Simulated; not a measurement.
System: NaYO$_{2}$, space group R-3m (No. 166), 4 atoms in the primitive cell, relaxed with r2SCAN; unstrained, a = 3.403 Å, c = 16.490 Å (hexagonal axes). The cell is strained biaxially in the xy plane; the length along z and the atoms are relaxed again with r2SCAN. Points keep the names and reduced coordinates of the unstrained primitive cell. PBE, built-in PAW set, no spin polarisation, no spin-orbit coupling, 8×8×8 k mesh, 420 eV cutoff, Fermi-Dirac smearing of 0.02 eV.

At 0 % the direct gaps are 4.46 eV (Γ), 4.95 eV (F), 5.31 eV (L) and 6.13 eV (Z).

How does each gap move from −2.09 % to +2 %?

Γ falls by 0.48 eV, F rises by 0.15 eV, L rises by 0.25 eV and Z falls by 0.46 eV. Straight lines through the points have slopes of −116 at Γ, +61 at L and −113 at Z (meV for each 1 % of strain). No slope is given for F, where the curve bends too much.

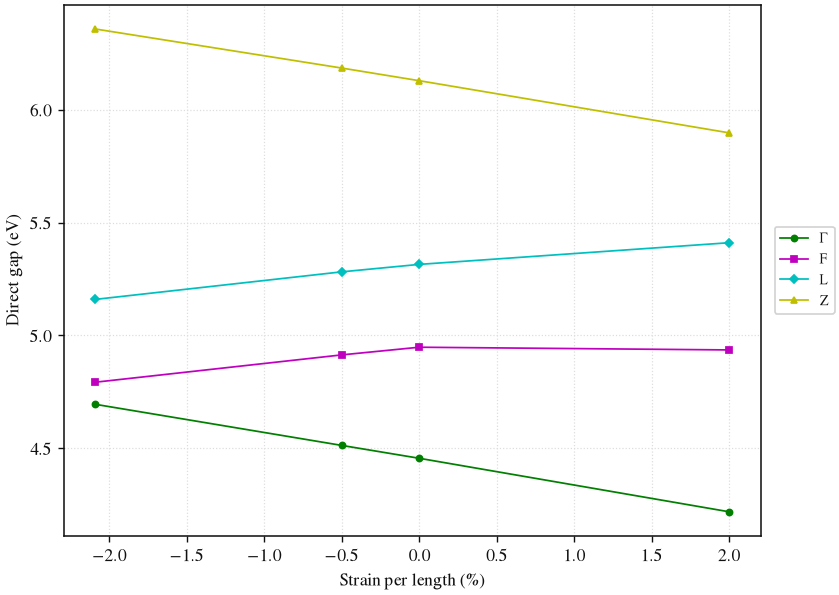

Direct gap at each named k point. The names follow the standardised cell of this lattice; in reduced coordinates of the cell that was run, F is (0.5, 0, 0.5), L is (0.5, 0, 0) and Z is (0.5, 0.5, 0.5).

| strain | Γ (eV) | F (eV) | L (eV) | Z (eV) |
| --- | --- | --- | --- | --- |
| −2.09 % | 4.70 | 4.79 | 5.16 | 6.36 |
| −0.5 % | 4.51 | 4.91 | 5.28 | 6.19 |
| 0 % | 4.46 | 4.95 | 5.31 | 6.13 |
| +2 % | 4.22 | 4.94 | 5.41 | 5.90 |

The smallest gap over all k points computed is 4.50, 4.51, 4.46 and 4.16 eV in turn; it lies up to 0.19 eV under the lowest value plotted. LDA, GGA and most meta-GGA functionals understate gaps. The cell was built by a generator and needn't be a form met in nature.

Timing: 4 timed runs behind this (PBE single point; inputs of 4 atoms) took 1 to 8.7 s of wall time each, on 2 to 4 threads (processor not recorded). Launch command of the longest: `dft run input.yaml --threads 2 --pin off --max-ram 2211MiB --backend cpu --events-out ev --progress --plain --runs-dir out`. The program was a development build.
